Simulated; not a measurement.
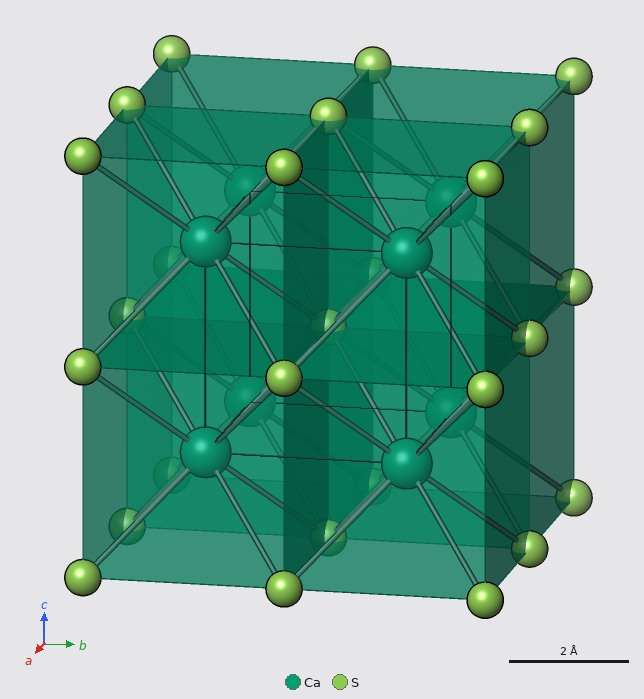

Polyhedral representation of a periodic structure, projected slightly off an axis. Thin lines show the conventional unit cell, with boundary atoms drawn in all their periodic places. A few atoms beyond the faces are included.

CaS, space group P4/mmm (No. 123), a = 3.477 Å, b = 3.477 Å, c = 3.678 Å, α = 90.00°, β = 90.00°, γ = 90.00°. The initial geometry was a structure type filled with these elements by a generator (whether the compound takes this form wasn't checked). The cell was then strained or its atoms displaced on purpose. An electronic-structure calculation with the program was run on it.

This one geometry was computed with an electronic-structure code (DFT, plane waves, PAW) at three levels of theory: PBE, r2SCAN and HSE06. It was relaxed with r2SCAN and then strained.

> How does the band gap change with the level of theory?

PBE: a gap of 1.10 eV, direct; r2SCAN: a gap of 1.54 eV, direct; HSE06: a gap of 2.01 eV, direct.

> Collect the results in a table.

| level | cutoff (eV) | k-mesh of the run's cell | gap (eV) | pressure (GPa) |
| --- | --- | --- | --- | --- |
| PBE | 420 | 8×8×8 | 1.10 | -2.5 |
| r2SCAN | 500 | 8×8×8 | 1.54 | -3.2 |
| HSE06 | 420 | 6×6×6 | 2.01 | -3.1 |

Gaps are taken on the k-mesh, the band path or extra points of each run.

Wall-clock times with 2 atoms in the input: PBE single point, 1.8 s; r2SCAN single point, 4 s; HSE06 single point, 56 s. They ran on 4 threads (processor not recorded). Launch command: `dft run input.yaml --threads 4 --pin off --max-ram 3686MiB --backend cpu --events-out ev --progress --plain --runs-dir out`. Each time covers all that its run computed. The program was a development build.
